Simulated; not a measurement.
**TiSi16: geometry relaxation**

- system: TiSi16 (defect cell, 17 atoms in the cell)
- method: DFT PBE-D3(BJ), scalar-relativistic, plane waves, PAW, PAW set soft_1, no spin polarisation

It belongs to a series of runs on one base structure; here: start relaxed.

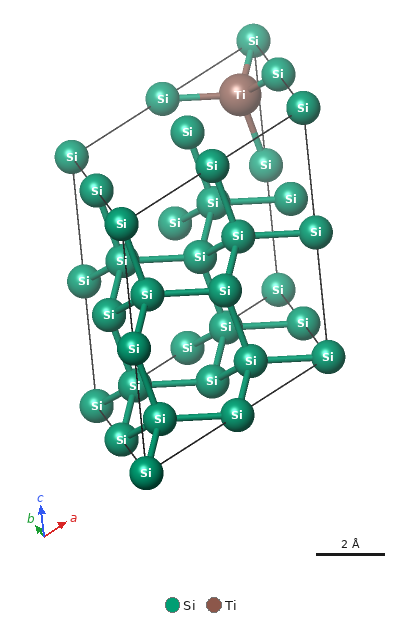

The input geometry (ball-and-stick view of the cell of the calculation, seen slightly off an axis). An atom can appear more than once, as a periodic image. Near neighbours in the periodic cell (some may lie outside the picture): Si has 4 Si at 2.35 Å and 1 Ti at 2.33 to 2.74 Å; Si has 4 Si at 2.35 Å; Ti has 10 Si at 2.33 to 2.74 Å.

**Key numbers**

- outcome: converged
- electrons treated: 76
- free energy: −12676.1156 eV
- Fermi energy: 7.585 eV
- final volume: 320.21 Å³
- largest force (length of the vector) at the end: 0.030 eV/Å
- hardware: 1 thread of Intel Xeon @ 2.50GHz (Skylake/Cascade Lake), 189 GiB of memory available, shared host
- wall time: 39 s
- peak memory: 0.58 GiB

**Notes**

The input asks for low accuracy. The k-point mesh may be coarse for a cell of this size, so the results may not be converged.

**The input**
```yaml
accuracy: low
crystal:
  lattice:
    - [0.0, 5.43, 5.43]
    - [5.43, 0.0, 5.43]
    - [5.43, 5.43, 0.0]
  atoms:
    - { symbol: Si, position: [0.0, 0.0, 0.0] }
    - { symbol: Si, position: [0.125, 0.125, 0.125] }
    - { symbol: Si, position: [0.0, 0.0, 0.5] }
    - { symbol: Si, position: [0.125, 0.125, 0.625] }
    - { symbol: Si, position: [0.0, 0.5, 0.0] }
    - { symbol: Si, position: [0.125, 0.625, 0.125] }
    - { symbol: Si, position: [0.0, 0.5, 0.5] }
    - { symbol: Si, position: [0.125, 0.625, 0.625] }
    - { symbol: Si, position: [0.5, 0.0, 0.0] }
    - { symbol: Si, position: [0.625, 0.125, 0.125] }
    - { symbol: Si, position: [0.5, 0.0, 0.5] }
    - { symbol: Si, position: [0.625, 0.125, 0.625] }
    - { symbol: Si, position: [0.5, 0.5, 0.0] }
    - { symbol: Si, position: [0.625, 0.625, 0.125] }
    - { symbol: Si, position: [0.5, 0.5, 0.5] }
    - { symbol: Si, position: [0.625, 0.625, 0.625] }
    - { symbol: Ti, position: [0.8738977, 0.8709731, 0.8762139] }
basis:
  ecutwfc: 420.0
kpoints:
  mp_grid: { grid: [2, 2, 2] }
hamiltonian:
  xc: pbe
  dispersion: d3bj
  pseudopotentials: { kind: paw, paw: { folder: soft_1 } }
scf:
  occupations: { method: fermi_dirac, width: 0.05 }
  lower_state_search: "off"
relax:
  f_tol: 0.08
  max_steps: 25
  adjacent_minimum: "off"
```

Launch command:
```bash
dft run input.yaml --threads 1 --pin off --max-ram 3072MiB --backend cpu --events-out ev --progress --plain --runs-dir out
```

**Output**
```
Engine: dft, x86_64-unknown-linux-gnu
Pseudopotentials: kind: paw
Pseudopotential: Si, paw, valence charge 4, recommended cutoff 420 eV (normal), [file]
Pseudopotential: Ti, paw, valence charge 12, recommended cutoff 420 eV (normal), [file]
Functional definition: PBE
  parameter kappa = 0.804
  parameter beta = 0.06672455060314922
  exchange = pbe_x(kappa = kappa, mu = beta*pi^2/3)
  correlation = pbe_c(beta = beta)
Crystal: 17 atoms, lattice volume = 320.206 Å³
Basis set: ecut = 420 eV, 6231 PW (Γ), exchange–correlation on 108×108×108 points (8 copies of the dense FFT grid, shifted against one another)
Bands: 55, of which v1, the nominal top of the filled ones, is band 38 counted from 1 (37 counted from 0)
Symmetry: 1 space group operations
Space group: P1 (ITA 1), of the structure as read, at distance tolerance 6.8e-5 Å
k-points: 8
Non-local potential: Si, projectors of the file, l = 0: 2, l = 1: 2, l = 2: 1
Non-local potential: Ti, projectors of the file, l = 0: 3, l = 1: 2, l = 2: 3, l = 3: 1
PAW form: soft (Blöchl's): semilocal exchange-correlation on the pseudo side does not see the compensation charge
PAW one-centre angular grid: Si, 110 points (default); XC on 64 Gauss nodes
PAW one-centre angular grid: Ti, 590 points (default); XC on 64 Gauss nodes
Initial density: superposition of atomic densities (chi_scale 0.1, normalization cell, long waves kept (reshape's long-wave potential 0.02 eV rms))
Initial wavefunctions: pseudopotential atomic-orbital guess
Functional: x = pbe(κ = 0.804, μ = 0.2195149727645171), c = pbe(β = 0.06672455060314922)
SCF iter   1: F=—  HF=-12683.344280 eV  |F-HF|=—  |Δ(HF+E_count)|=         —  Δρ=9.91e-2  dr2=8.60e1  ethr=3.10e-3  ⟨swp⟩=7.6  Hψ=2307  notcnv=0  defer=25
preconditioner: auto → Kerker (q_TF=auto, 2.147 Å⁻¹)  [metal: Δε(μ)=0.017 eV  Ē_g=7.608 eV  σ=0.050 eV  W_gap=0.08  n_scr=58 (ndim 8)  ℏωp=17.1 eV  f_vac=0.000  D(μ)=16.31/eV (n_scr^D=168)]
SCF iter   2: F=—  HF=-12678.148102 eV  |F-HF|=—  |Δ(HF+E_count)|=    5.20e0  Δρ=4.75e-2  dr2=2.26e1  ethr=3.10e-3  ⟨swp⟩=4.6  Hψ=1013  notcnv=0  defer=46
SCF iter   3: F=—  HF=-12675.768611 eV  |F-HF|=—  |Δ(HF+E_count)|=    2.38e0  Δρ=7.41e-3  dr2=4.29e-1  ethr=3.10e-3  ⟨swp⟩=3.9  Hψ=883  notcnv=0  defer=46
SCF iter   4: F=—  HF=-12675.741376 eV  |F-HF|=—  |Δ(HF+E_count)|=   2.72e-2  Δρ=2.23e-3  dr2=2.75e-2  ethr=5.64e-4  ⟨swp⟩=3.5  Hψ=611  notcnv=0  defer=31
SCF iter   5: F=—  HF=-12675.751359 eV  |F-HF|=—  |Δ(HF+E_count)|=   9.98e-3  Δρ=6.19e-4  dr2=2.15e-3  ethr=3.62e-5  ⟨swp⟩=2.5  Hψ=802  notcnv=0  defer=31
SCF iter   6: F=—  HF=-12675.752490 eV  |F-HF|=—  |Δ(HF+E_count)|=   1.13e-3  Δρ=1.66e-4  dr2=1.42e-4  ethr=2.82e-6  ⟨swp⟩=2.0  Hψ=650  notcnv=0  defer=31
SCF iter   7: F=-12675.752526 eV  HF=-12675.752532 eV  |F-HF|=5.29e-6  |Δ(HF+E_count)|=   4.15e-5  Δρ=5.66e-5  dr2=1.42e-5  ethr=1.32e-7  ⟨swp⟩=3.0  Hψ=1733  notcnv=0
SCF 1 converged in 7 iterations: F = -12675.752526 eV  dr2 = 1.42e-5
  greatest PAW one-centre occupation: 0.998 electrons in one spin orbital (limit 2), on the Ti atom at site 16 (counted from 0), in its partial waves of l = 0
relax step   1: F+E_penalty+E_count = -12675.75252643 eV  Δ(F+E_penalty+E_count) = +0.000e0 eV  max|allowed force component| = 1.125e0 eV/Å  Δτ_max = 0.0000 Å  (7 SCF iters, dr2 threshold 1.00e-4 eV, accepted)
Initial density: handed on by an earlier stage of this run
Initial wavefunctions: those handed on with the density
iter 1 solved again at ethr=1.06e-3 eV; its pass at ethr=3.10e-3 eV (dr2=8.03e-1 eV) is discarded
SCF iter   1: F=—  HF=-12676.173864 eV  |F-HF|=—  |Δ(HF+E_count)|=         —  Δρ=8.73e-3  dr2=8.07e-1  ethr=1.06e-3  ⟨swp⟩=1.0  Hψ=1606  notcnv=0  defer=27
preconditioner: auto → Kerker (q_TF=auto, 2.147 Å⁻¹)  [metal: Δε(μ)=0.087 eV  Ē_g=7.618 eV  σ=0.050 eV  W_gap=0.41  n_scr=58 (ndim 8)  ℏωp=17.1 eV  f_vac=0.000  D(μ)=11.78/eV (n_scr^D=88)]
SCF iter   2: F=—  HF=-12676.114937 eV  |F-HF|=—  |Δ(HF+E_count)|=   5.89e-2  Δρ=4.20e-3  dr2=2.12e-1  ethr=1.06e-3  ⟨swp⟩=2.0  Hψ=471  notcnv=0  defer=27
SCF iter   3: F=—  HF=-12676.093808 eV  |F-HF|=—  |Δ(HF+E_count)|=   2.11e-2  Δρ=5.96e-4  dr2=1.75e-3  ethr=2.79e-4  ⟨swp⟩=3.0  Hψ=595  notcnv=0  defer=27
SCF iter   4: F=—  HF=-12676.094130 eV  |F-HF|=—  |Δ(HF+E_count)|=   3.22e-4  Δρ=1.84e-4  dr2=2.22e-4  ethr=2.30e-6  ⟨swp⟩=2.4  Hψ=778  notcnv=0  defer=27
iter 5 did not close the SCF: its close was put off for the readings that it lacked (scf_convergence_deferred on its scf_iter line)
SCF iter   5: F=-12676.094111 eV  HF=-12676.094115 eV  |F-HF|=4.49e-6  |Δ(HF+E_count)|=   1.45e-5  Δρ=4.24e-5  dr2=1.80e-5  ethr=2.91e-7  ⟨swp⟩=2.5  Hψ=610  notcnv=0  defer=27
SCF iter   6: F=-12676.094116 eV  HF=-12676.094117 eV  |F-HF|=1.25e-6  |Δ(HF+E_count)|=   1.48e-6  Δρ=1.67e-5  dr2=2.82e-6  ethr=2.36e-8  ⟨swp⟩=2.0  Hψ=1370  notcnv=0
SCF 2 converged in 6 iterations: F = -12676.094116 eV  dr2 = 2.82e-6
  greatest PAW one-centre occupation: 0.999 electrons in one spin orbital (limit 2), on the Ti atom at site 16 (counted from 0), in its partial waves of l = 0
relax step   2: F+E_penalty+E_count = -12676.09411552 eV  Δ(F+E_penalty+E_count) = -3.416e-1 eV  max|allowed force component| = 3.020e-1 eV/Å  Δτ_max = 0.0562 Å  (6 SCF iters, dr2 threshold 7.91e-5 eV, accepted)
SCF iter   1: F=—  HF=-12676.123738 eV  |F-HF|=—  |Δ(HF+E_count)|=         —  Δρ=2.99e-3  dr2=9.59e-2  ethr=1.03e-3  ⟨swp⟩=3.6  Hψ=785  notcnv=0  defer=27
preconditioner: auto → Kerker (q_TF=auto, 2.147 Å⁻¹)  [metal: Δε(μ)=0.076 eV  Ē_g=7.593 eV  σ=0.050 eV  W_gap=0.36  n_scr=58 (ndim 8)  ℏωp=17.1 eV  f_vac=0.000  D(μ)=12.45/eV (n_scr^D=112)]
SCF iter   2: F=—  HF=-12676.118416 eV  |F-HF|=—  |Δ(HF+E_count)|=   5.32e-3  Δρ=1.47e-3  dr2=2.71e-2  ethr=1.26e-4  ⟨swp⟩=1.9  Hψ=532  notcnv=0  defer=27
SCF iter   3: F=—  HF=-12676.115606 eV  |F-HF|=—  |Δ(HF+E_count)|=   2.81e-3  Δρ=1.50e-4  dr2=1.16e-4  ethr=3.56e-5  ⟨swp⟩=2.0  Hψ=426  notcnv=0  defer=27
SCF iter   4: F=—  HF=-12676.115673 eV  |F-HF|=—  |Δ(HF+E_count)|=   6.65e-5  Δρ=3.94e-5  dr2=7.51e-6  ethr=1.52e-7  ⟨swp⟩=3.4  Hψ=793  notcnv=0  defer=27
SCF iter   5: F=—  HF=-12676.115580 eV  |F-HF|=—  |Δ(HF+E_count)|=   9.26e-5  Δρ=1.13e-5  dr2=2.38e-6  ethr=9.88e-9  ⟨swp⟩=2.4  Hψ=707  notcnv=0  defer=27
SCF iter   6: F=—  HF=-12676.115580 eV  |F-HF|=—  |Δ(HF+E_count)|=   1.22e-7  Δρ=4.05e-6  dr2=2.70e-7  ethr=3.13e-9  ⟨swp⟩=1.5  Hψ=469  notcnv=0  defer=27
SCF iter   7: F=-12676.115580 eV  HF=-12676.115580 eV  |F-HF|=3.41e-9  |Δ(HF+E_count)|=   1.05e-9  Δρ=1.47e-6  dr2=5.84e-9  ethr=1.32e-10  ⟨swp⟩=5.0  Hψ=1385  notcnv=0
SCF 3 converged in 7 iterations: F = -12676.115580 eV  dr2 = 5.84e-9
relax step   3: F+E_penalty+E_count = -12676.11557999 eV  Δ(F+E_penalty+E_count) = -2.146e-2 eV  max|allowed force component| = 2.258e-2 eV/Å  Δτ_max = 0.0212 Å  (7 SCF iters, accepted)
```

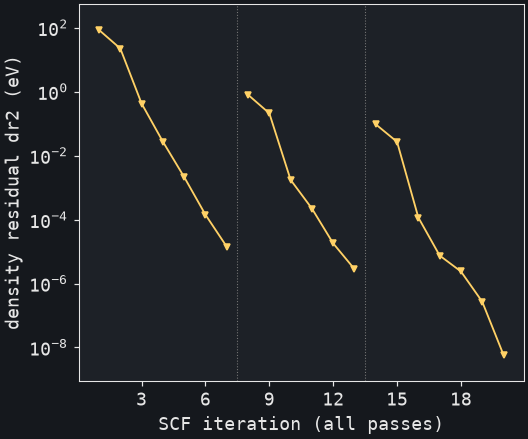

Convergence of the self-consistent field: density residual dr2 against the SCF iteration. The dotted lines part the SCF passes of the relaxation: geometry steps, rejected trials and re-solves on a re-selected basis. The passes take 7, 6 and 7 iterations.

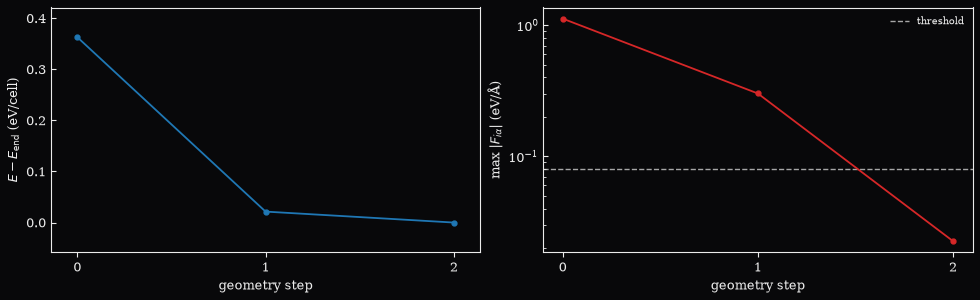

Progress of the relaxation, step by step (the first geometry is step 0 here and step 1 in the log).

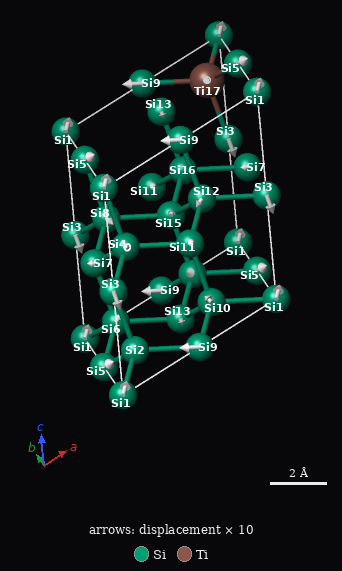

The starting structure with the displacements as white arrows, magnified 10 times (ball-and-stick view of the cell of the calculation, seen slightly off an axis). The largest moves, 0.075 Å, are those of Si1, Si3, Si5 and Si9. Largest moves by element: Si 0.075 Å, Ti 0.030 Å. The cell doesn't change. Distances before and after: Si5–Ti17 2.326 → 2.425 Å, Si9–Ti17 2.345 → 2.426 Å, Si1–Si2 2.351 → 2.276 Å, Si3–Ti17 2.359 → 2.427 Å. Among the angles that change: Si7–Si8–Si15 109.5° → 112.2°. The energy falls by 0.363 eV per cell of the calculation in 2 geometry steps. Largest force component: 1.1 eV/Å at the start, 0.023 eV/Å at the end. (Atoms are counted from 1 in the order of the input.)

```
SCF converged after 7 iterations
Free energy (F): -12676.115580 eV
Harris-Foulkes:  -12676.115580 eV  (|F-HF|=3.41e-9)
Internal energy: -12676.018041 eV  (E = F + TS)
E sigma→0 (E₀):  -12676.066811 eV
Entropy (-TS):   -0.097539 eV (-5.738 meV/atom)
Fermi energy:    7.584812 eV
--- Per-component energies (eV) ---
  E_band       = -107.215966
  E_kinetic    = 946.382510
  E_local      = -2116.973841  (includes V_loc(G=0)·N_el)
  E_nonlocal   = 427.033540
  E_hartree    = 876.540198
  E_xc         = -1023.395512
  E_vxc        = -915.006579  (∫ρ·V_xc dr)
  E_paw        = -9229.343302  (= ΣΔE_a)
  E_vpaw       = -201.730974  (= ΣTr[D̂ρ^β])
  E_aug_tail   = 0.000518  (compensation charges beyond the density's cutoff)
  E_ewald      = -2550.423014
  E_disp       = -5.839138  (pairwise vdW)
  E_smearing   = -0.097539  (= −TS)
  E_closure    = -0.000000  (closes the sum)
  Σ components = -12676.115580   (vs F -12676.115580, Δ=0.00e0)
--- Forces (eV/Å), atoms counted from 1 ---
  atom   1  Si    -0.01649953    -0.01221036    -0.01984121
  atom   2  Si    -0.00033383     0.00023864    -0.00046251
  atom   3  Si     0.01115899     0.01551842    -0.02258354
  atom   4  Si    -0.00007039    -0.00241490     0.01171282
  atom   5  Si     0.01485725    -0.01863906     0.01138122
  atom   6  Si    -0.00482617     0.00215797    -0.00302486
  atom   7  Si    -0.00273922     0.00351773     0.00494600
  atom   8  Si     0.00153022     0.00459931    -0.00075656
  atom   9  Si    -0.02118530     0.01746412     0.00961765
  atom  10  Si     0.00740175    -0.00444467    -0.00029754
  atom  11  Si     0.00308276    -0.00232718     0.00369855
  atom  12  Si     0.00422155    -0.00321047     0.00196782
  atom  13  Si     0.00529352     0.00447805    -0.00302665
  atom  14  Si    -0.00052687     0.00256761     0.00465383
  atom  15  Si    -0.00479543    -0.00564523    -0.00411802
  atom  16  Si    -0.00052011    -0.00008534    -0.00091809
  atom  17  Ti     0.00393962    -0.00155647     0.00702782
  max |Σ_I F_I| component: 2.33e-5 eV/Å
--- Relaxed structure (3 steps of the walk, 3 accepted, 0 SCFs on fresh bases) ---
  F+E_penalty+E_count = -12676.11557999 eV   max|allowed force component| = 2.258e-2 eV/Å
  atoms:
    - { symbol: Si, position: [0.003997135883917522, 0.003886931759305796, 0.004104512428562604] }
    - { symbol: Si, position: [0.12498034184696596, 0.12509130153554746, 0.12495358867219472] }
    - { symbol: Si, position: [0.003969797412253352, 0.0038945864430441467, 0.48796309982081326] }
    - { symbol: Si, position: [0.1284302199143821, 0.12808441926656391, 0.621736038927563] }
    - { symbol: Si, position: [0.003956574640914062, 0.4880187995039339, 0.003982339983471889] }
    - { symbol: Si, position: [0.12840950839156376, 0.621494531622868, 0.1286616955043522] }
    - { symbol: Si, position: [-0.004459769572589534, 0.5010608056412592, 0.5015885300169424] }
    - { symbol: Si, position: [0.12837118016921817, 0.6214030655884961, 0.621330127550556] }
    - { symbol: Si, position: [0.4879601635363745, 0.003914473050345563, 0.004015156101625311] }
    - { symbol: Si, position: [0.6216150728451828, 0.12808667616309855, 0.12868486065533224] }
    - { symbol: Si, position: [0.5013680719099409, -0.0048120364544357586, 0.5016012245033834] }
    - { symbol: Si, position: [0.6214999573926974, 0.128071760069498, 0.621485324472703] }
    - { symbol: Si, position: [0.5013637373833192, 0.501068921014033, -0.004206160333484199] }
    - { symbol: Si, position: [0.6212647025769718, 0.6213230780016357, 0.12857017188631592] }
    - { symbol: Si, position: [0.5013418265438029, 0.5010657122028971, 0.50153013414282] }
    - { symbol: Si, position: [0.6248961079930354, 0.6245459445328801, 0.6251470825200448] }
    - { symbol: Ti, position: [0.8749330711320509, 0.8747741300590295, 0.8750661731468036] }
```

**Trajectory as extended XYZ (Å, eV, eV/Å), 3 frames, from step=1 to step=3**
```
17
Lattice="0.0000 5.4300 5.4300 5.4300 0.0000 5.4300 5.4300 5.4300 0.0000" Properties=species:S:1:pos:R:3:forces:R:3 step=1 energy=-12675.75253
Si    0.0000    0.0000    0.0000    0.8605   0.8566   0.8642
Si    1.3575    1.3575    1.3575   -0.0011  -0.0015  -0.0026
Si    2.7150    2.7150    0.0000   -0.9360  -0.9408   0.9504
Si    4.0725    4.0725    1.3575   -0.0038   0.0097   0.5859
Si    2.7150    0.0000    2.7150   -1.1176   1.1247  -1.1117
Si    4.0725    1.3575    4.0725    0.0149   0.6574   0.0042
Si    5.4300    2.7150    2.7150    0.2378  -0.2407  -0.2443
Si    6.7875    4.0725    4.0725   -0.6972  -0.0180  -0.0048
Si    0.0000    2.7150    2.7150    1.0250  -1.0190  -1.0083
Si    1.3575    4.0725    4.0725    0.6166   0.0178  -0.0065
Si    2.7150    5.4300    2.7150   -0.2382   0.2358  -0.2399
Si    4.0725    6.7875    4.0725   -0.0209  -0.6544  -0.0155
Si    2.7150    2.7150    5.4300   -0.2465  -0.2445   0.2392
Si    4.0725    4.0725    6.7875   -0.0021  -0.0099  -0.7327
Si    5.4300    5.4300    5.4300    0.2465   0.2488   0.2439
Si    6.7875    6.7875    6.7875    0.0027   0.0005   0.0050
Ti    9.4872    9.5031    9.4746    0.2595  -0.0224   0.4728
17
Lattice="0.0000 5.4300 5.4300 5.4300 0.0000 5.4300 5.4300 5.4300 0.0000" Properties=species:S:1:pos:R:3:forces:R:3 step=2 energy=-12676.09412
Si    0.0325    0.0324    0.0324    0.2128   0.2208   0.2062
Si    1.3581    1.3571    1.3584    0.0049  -0.0004   0.0090
Si    2.6829    2.6827    0.0323   -0.2477  -0.2403   0.2265
Si    4.0718    4.0737    1.3847    0.0009  -0.0022   0.1426
Si    2.6838    0.0314    2.6842   -0.2968   0.2902  -0.3020
Si    4.0741    1.3881    4.0726   -0.0020   0.1477   0.0007
Si    5.4461    2.6976    2.6945   -0.0318   0.0337   0.0367
Si    6.7557    4.0704    4.0716   -0.1519   0.0030   0.0029
Si    0.0321    2.6830    2.6836    0.2532  -0.2604  -0.2731
Si    1.3863    4.0747    4.0713    0.1441  -0.0038   0.0021
Si    2.6962    5.4474    2.6948    0.0321  -0.0303   0.0335
Si    4.0698    6.7571    4.0703    0.0047  -0.1466   0.0043
Si    2.6956    2.6973    5.4453    0.0380   0.0364  -0.0329
Si    4.0721    4.0713    6.7550    0.0017   0.0014  -0.1573
Si    5.4468    5.4483    5.4457   -0.0379  -0.0395  -0.0363
Si    6.7866    6.7877    6.7858   -0.0028  -0.0001  -0.0053
Ti    9.4970    9.5029    9.4924    0.0784  -0.0098   0.1427
17
Lattice="0.0000 5.4300 5.4300 5.4300 0.0000 5.4300 5.4300 5.4300 0.0000" Properties=species:S:1:pos:R:3:forces:R:3 step=3 energy=-12676.11558
Si    0.0434    0.0440    0.0428   -0.0165  -0.0122  -0.0198
Si    1.3577    1.3571    1.3579   -0.0003   0.0002  -0.0005
Si    2.6708    2.6712    0.0427    0.0112   0.0155  -0.0226
Si    4.0715    4.0734    1.3929   -0.0001  -0.0024   0.0117
Si    2.6716    0.0431    2.6714    0.0149  -0.0186   0.0114
Si    4.0733    1.3959    4.0720   -0.0048   0.0022  -0.0030
Si    5.4444    2.6994    2.6965   -0.0027   0.0035   0.0049
Si    6.7480    4.0709    4.0713    0.0015   0.0046  -0.0008
Si    0.0431    2.6714    2.6709   -0.0212   0.0175   0.0096
Si    1.3943    4.0741    4.0709    0.0074  -0.0044  -0.0003
Si    2.6976    5.4461    2.6963    0.0031  -0.0023   0.0037
Si    4.0701    6.7494    4.0702    0.0042  -0.0032   0.0020
Si    2.6980    2.6996    5.4432    0.0053   0.0045  -0.0030
Si    4.0719    4.0716    6.7473   -0.0005   0.0026   0.0047
Si    5.4441    5.4456    5.4431   -0.0048  -0.0056  -0.0041
Si    6.7858    6.7877    6.7845   -0.0005  -0.0001  -0.0009
Ti    9.5016    9.5025    9.5009    0.0039  -0.0016   0.0070
```
